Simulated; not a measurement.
```
Sm O
1.0
     5.22514    0.00000    0.00000
     0.00000    5.22514    0.00000
     0.00000    0.00000    5.22514
Sm O
4 4
Cartesian
  0.0000 0.0000 0.0000
  2.6126 2.6126 0.0000
  2.6126 0.0000 2.6126
  0.0000 2.6126 2.6126
  2.6126 0.0000 0.0000
  0.0000 2.6126 0.0000
  0.0000 0.0000 2.6126
  2.6126 2.6126 2.6126
```

Space group Fm-3m; built by placing these elements on a known structure type; computed pressure about −3 GPa in this cell; the SCF solution may not be the lowest one; Hubbard U of 6.42 eV on Sm f only; site moments Sm: +5.8 μB (×4) in one cell of 8 atoms, with smaller moments on O (up to −0.09 μB) (parallel main moments, as the calculation's own cell holds one site of this kind); spin-polarised.

Computed with DFT, PAW plane waves, r2SCAN+U.

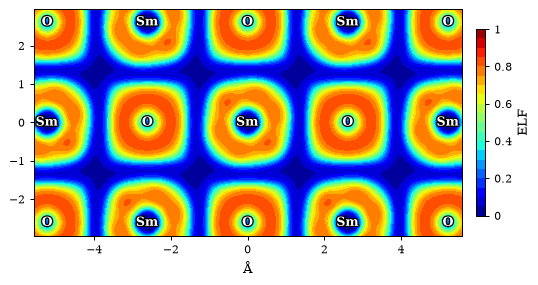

SmO. Electron localisation function on the (010) plane of the conventional cell.

In a PAW calculation such maps are meaningful between the atoms, not at the nuclei.

Read the bonding off the picture.

Answer. Atoms in the plane: Sm and O. Sm–O (2.61 Å): the ELF is about 0.10 at the midpoint: no localised pair shows between them. The features right at Sm lie inside the PAW spheres, where the map follows smoothed inner orbitals and isn't to be read closely.

Time and hardware: the run behind this (2 atoms in its input) took 6.3 min on one thread (processor not recorded). The program was a development build.
